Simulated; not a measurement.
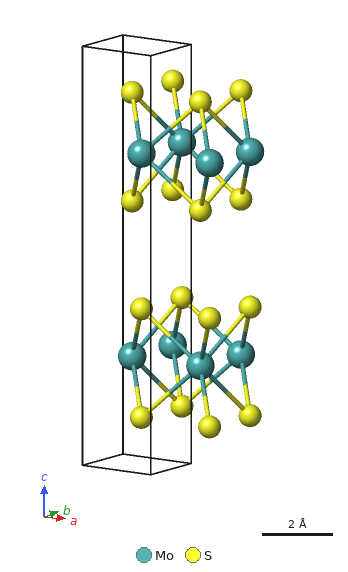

Crystalline MoS2 (built on the 2H (MoS2) bulk type), before the relaxation. The picture is a ball-and-stick view of the cell of the calculation, repeated 2 × 2 × 1 with one cell outlined, seen slightly off an axis.

Level of theory: DFT, r2SCAN+rVV10, plane waves, PAW.

Input
```yaml
crystal:
  lattice:
    - [3.1491490823, 0.0, 0.0]
    - [-1.5745745412, 2.7272431056, 0.0]
    - [0.0, 0.0, 12.0886640261]
  atoms:
    - { symbol: Mo, position: [0.3333333333, 0.6666666667, 0.25] }
    - { symbol: Mo, position: [0.6666666667, 0.3333333333, 0.75] }
    - { symbol: S, position: [0.6666666667, 0.3333333333, 0.3795281458] }
    - { symbol: S, position: [0.6666666667, 0.3333333333, 0.1204718542] }
    - { symbol: S, position: [0.3333333333, 0.6666666667, 0.8795281458] }
    - { symbol: S, position: [0.3333333333, 0.6666666667, 0.6204718542] }
kpoints:
  mp_grid: { grid: [12, 12, 2] }
hamiltonian:
  xc: r2scan
  dispersion: rvv10
scf:
  occupations: { method: fermi_dirac, width: 0.02 }
relax:
  f_tol: 0.005
  cell: {}
```

Launched with:
```bash
dft run input.yaml --threads 2 --pin off --max-ram 20275MiB --backend cpu --events-out ev --progress --plain --runs-dir out
```

**Predict the outcome.**

The largest moves relative to the cell, 0.055 Å, are those of S3, S4, S5 and S6. S5 goes along −c. Mo stays in place. The drawn cell changes as follows: a = b 3.149 → 3.173 Å (+0.8 %), c 12.089 → 12.436 Å (+2.9 %); the volume changes by +4.4 %. The space group stays P6_3/mmc (No. 194). After 4 accepted moves (6 points after the start) the energy has fallen by 32.6 meV per cell of the calculation. Largest force component: 0.14 eV/Å at the start, under 0.0001 eV/Å at the end. Pressure: 1.83 GPa at the start and 0.00 GPa at the end. The line search rejected the trial step at point 1 of the run, counted from 0. The SCF was repeated once at an unchanged geometry on a basis and grid sized afresh for the cell, which shifted the energy by 1.2 meV per cell of the calculation at most. Cost: 53 s on 2 threads of AMD EPYC 7R13 Processor (Zen 3), on a shared host, peak memory 1 GiB.

History of the run:

| step | E − E(0), meV/atom | largest force component, eV/Å | pressure, GPa | volume, Å³/atom | note |
| --- | --- | --- | --- | --- | --- |
| 0 | 0.00 | 0.1423 | 1.83 | 17.304 |  |
| 1 | 12.24 | 0.6283 | -0.64 | 19.067 | rejected |
| 2 | -5.19 | 0.0131 | 0.06 | 18.007 |  |
| 3 | -5.25 | 0.0071 | 0.06 | 18.048 |  |
| 4 | -5.24 | 0.0180 | -0.11 | 18.077 |  |
| 5 | -5.25 | 0.0001 | 0.00 | 18.072 |  |
| 6 | -5.44 | 0.0001 | 0.00 | 18.072 | same geometry, new basis |

Final geometry:

```
CELL_PARAMETERS angstrom
3.17302 0.00000 0.00000
-1.58651 2.74792 0.00000
0.00000 0.00000 12.43590
ATOMIC_POSITIONS crystal
Mo 0.33333 0.66667 0.25000
Mo 0.66667 0.33333 0.75000
S 0.66667 0.33333 0.37510
S 0.66667 0.33333 0.12490
S 0.33333 0.66667 0.87510
S 0.33333 0.66667 0.62490
```

The end point in the same view:

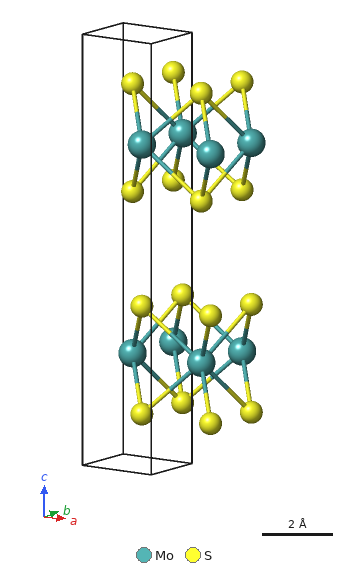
